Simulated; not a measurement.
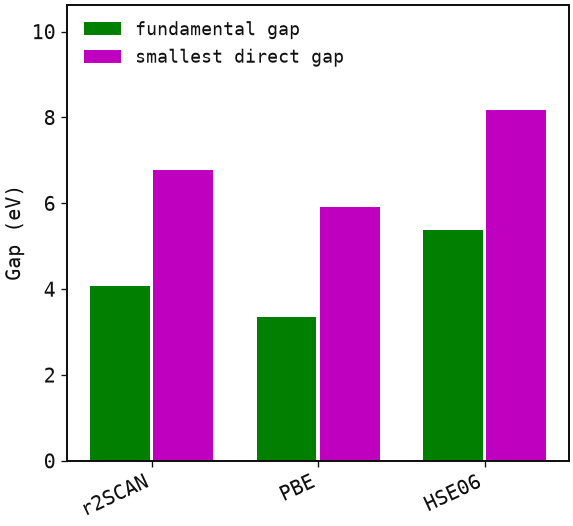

Gaps of RbCdF₃, space group Pm-3m (No. 221), 5 atoms in the cell, cubic perovskite type, hydrostatic strain −5.0%, at several levels of theory on one cell (plane waves and PAW; edges over the mesh and the special points).

How does the gap depend on the level, and does its kind change?

In rising order: PBE 3.35 eV, r2SCAN 4.08 eV and HSE06 5.39 eV. It is indirect at every level.

Timing: 3 timed runs behind this (inputs of 5 atoms) took 1.1 to 24 s of wall time each, on 4 threads of Arm Neoverse V1. The hosts were shared, so the times are rough. The program was a development build.
